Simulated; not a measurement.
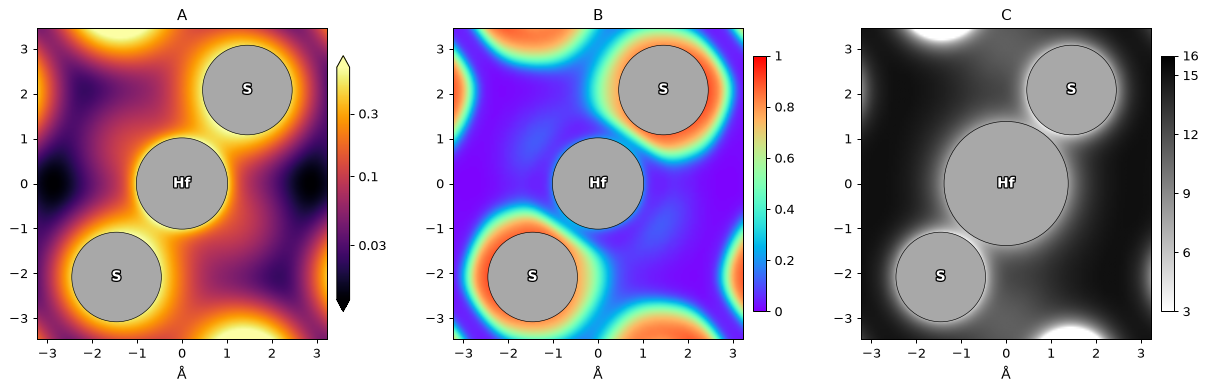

HfS$_{2}$: 3 fields on the (110) plane of the conventional cell, with unlabelled colour scales. Grey discs cover the atomic cores.

Space group P-3m1; a generated structure, not necessarily the stable one.

Theory: DFT PBE+D3(BJ), scalar-relativistic, plane waves, PAW.

```cif
data_structure
_symmetry_space_group_name_H-M 'P 1'
_symmetry_Int_Tables_number 1
_cell_length_a 3.6056
_cell_length_b 3.6056
_cell_length_c 5.7679
_cell_angle_alpha 90.000
_cell_angle_beta 90.000
_cell_angle_gamma 120.000
_cell_volume 64.94
loop_
_atom_site_label
_atom_site_type_symbol
_atom_site_fract_x
_atom_site_fract_y
_atom_site_fract_z
_atom_site_occupancy
Hf1 Hf 0.00000 0.00000 0.00000 1
S1 S 0.33333 0.66667 0.25251 1
S2 S 0.66667 0.33333 0.74749 1
```

Match the panels to the quantities (electron localisation function, electrostatic potential energy of an electron and valence pseudo-density).

Answer. Panel A: valence pseudo-density. Panel B: electron localisation function. Panel C: electrostatic potential energy of an electron (low next to the atoms, rising into the space between them). From the grid: Hf–S (2.54 Å): the density is about 0.47 e/Å³ at the midpoint; the ELF peaks at about 0.85 in the valence shell of S, 0.8 Å from its nucleus, and is about 0.40 at the midpoint.

Time and hardware: a run of the PBE+D3(BJ) cell relaxation behind this (3 atoms in its input) took 61 s of wall time on 3 threads of Arm Neoverse N1, with a peak memory of 0.54 GiB. Command: `dft run input.yaml --threads 3 --pin off --max-ram 8192MiB --backend cpu --events-out ev --progress --plain --runs-dir out`. The host was shared, and the program was a development build.
